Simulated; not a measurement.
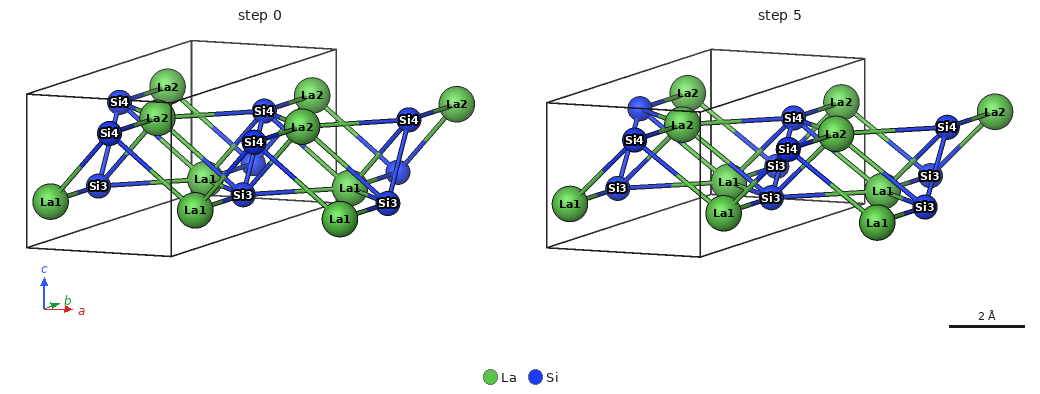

The structure of crystalline LaSi (built on the CrB type) before (left) and after (right) a relaxation, at one scale.

Style: ball-and-stick. Shown: the conventional cell (2 times the calculation's cell), repeated 2 × 1 × 1 with one cell outlined, slightly off an axis. Lengths and directions refer to the drawn axes.

The calculation used DFT PBEsol, scalar-relativistic, plane waves, PAW.

The input:
```yaml
crystal:
  lattice:
    - [2.1181327825, -5.5972416218, 0.0]
    - [2.1181327825, 5.5972416218, 0.0]
    - [0.0, 0.0, 4.1742478432]
  atoms:
    - { symbol: La, position: [0.85475, 0.14525, 0.25] }
    - { symbol: La, position: [0.14525, 0.85475, 0.75] }
    - { symbol: Si, position: [0.564, 0.436, 0.25] }
    - { symbol: Si, position: [0.436, 0.564, 0.75] }
basis:
  ecutwfc: 420
  ecutrho_ratio: 4
kpoints:
  mp_grid: { grid: [8, 8, 8] }
hamiltonian:
  xc: pbesol
scf:
  occupations: { method: gaussian, width: 0.05 }
output:
  forces: true
  stress: true
  eigenvalues: true
relax:
  f_tol: 0.01
  max_steps: 60
  cell: { stress_tol: 0.04 }
```

Run as
```bash
dft run input.yaml --threads 4 --pin off --max-ram 8192MiB --backend cpu --events-out ev --progress --plain --runs-dir out
```

> What changed between the two?

The energy falls by 34.2 meV per atom in 4 accepted moves (5 points after the start). The largest force component goes from 0.11 to 0.003 eV/Å. The pressure goes from −0.37 to 0.01 GPa. The SCF was repeated once at an unchanged geometry on a basis and grid sized afresh for the cell, which shifted the energy by 0.1 meV per atom at most. The largest moves relative to the cell, 0.040 Å, are those of La1, La2, Si3 and Si4. La1 goes along −b. By element the largest moves are La 0.040 Å, Si 0.040 Å. The drawn cell changes at constant volume: a 4.236 → 4.500 Å (+6.2 %), b 11.194 → 11.164 Å (−0.3 %), c 4.174 → 3.939 Å (−5.6 %). Among the contacts that change: La1–Si3 3.158 → 3.243 Å, Si3–Si4 2.532 → 2.481 Å, La1–Si3 (another image) 3.255 → 3.246 Å, La1–Si4 3.110 → 3.103 Å. The space group stays Cmcm (No. 63). The run took 16 s on 4 threads of Intel(R) Xeon(R) Platinum 8488C (Sapphire Rapids), with other jobs on the host, peak memory 0.63 GiB.
